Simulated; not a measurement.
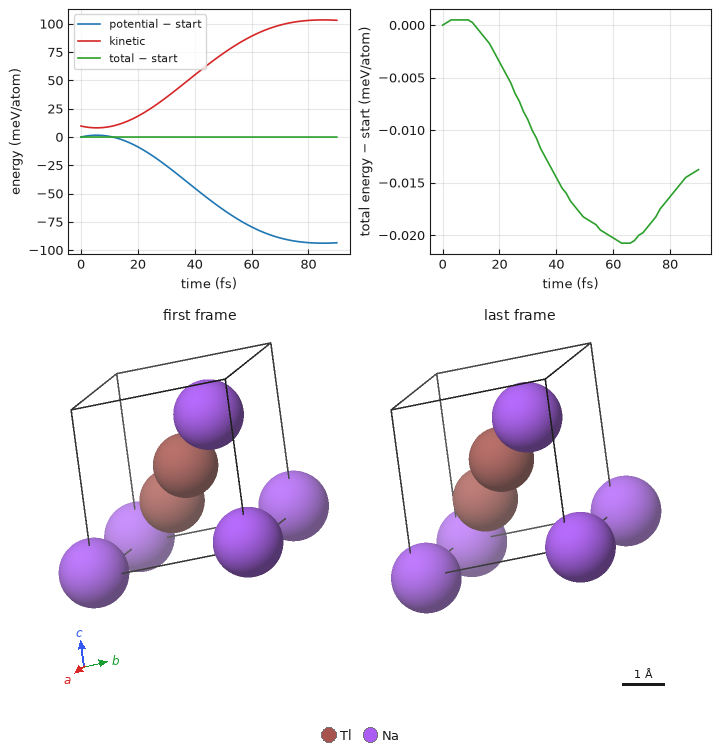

A Born-Oppenheimer molecular dynamics run of a 4-atom cell of NaTl, 90 fs long. The picture is a spheres-only view of the reduced simulation cell, seen slightly off an axis. Lengths and directions refer to the drawn axes.

Method: DFT, PAW plane waves, LDA. Set-up: plane-wave cutoff 420 eV; k-point mesh 3 × 4 × 3; cold smearing 0.15 eV; constant energy (NVE); velocities drawn for 100 K; time step 1.5 fs.

Check the integration.

The total energy stays between −0.021 and 0.0005 meV per atom of its start. A straight-line fit has a slope that amounts to −0.022 meV per atom over 90 fs (under 0.1 % of the mean kinetic energy), and the ripple about it is under 0.1 % of the kinetic energy's fluctuation. With a drift under 2 % and a ripple under 7 %, the integration is accurate. Over the second half the temperature averages 950 K (spread ±125 K). The starting point lies high in potential energy, and that energy turns into motion. The potential energy still changes at the end, so equilibrium isn't shown. The potential energy in the second half lies on average 82.4 meV per atom below the first frame. The first frame is far from relaxed (forces up to 2.0 eV/Å), so much of the motion is the structure settling.

Limits of the set-up: the k-point mesh may be coarse for a cell with partly filled bands.

The run took about 4 core-minutes on a shared host.
